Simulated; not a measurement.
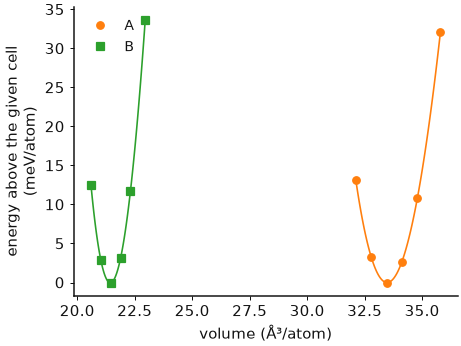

The figure compares two calculations of the energy against volume, each curve from its own zero. The first is for ThN, space group F-43m (No. 216) (cell built by us, not taken from a database).

The cell holds 2 atoms.

Computed with an electronic-structure code: plane-wave density functional theory, PAW datasets, Gaussian smearing 0.05 eV: equation of state, the given cell scaled in volume with shape and atoms relaxed at each volume (as far as symmetry leaves them free); third-order Birch-Murnaghan fit. Level: r2SCAN, no spin polarisation.

- PAW set: soft_2
- wave cutoff: 500 eV
- k mesh: 10×10×10

In the second, N is replaced by P on all its sites, which gives ThP in the same structure.

Question: Which of A and B is the second calculation, and what did the change do?

Answer: A. The equilibrium volume rises from 21.44 to 33.48 Å³/atom (+56 %) and the bulk modulus falls from 113 to 71 GPa (−37 %).

V0 and the bulk modulus come from third-order Birch–Murnaghan fits.

Time and hardware: 12 of the runs behind this (r2SCAN single point; inputs of 2 atoms) took 2.7 to 68 s of wall time each (median 13 s), on 2 threads of Arm Neoverse V2 (where recorded). Some hosts were shared with other jobs. The program was a development build.
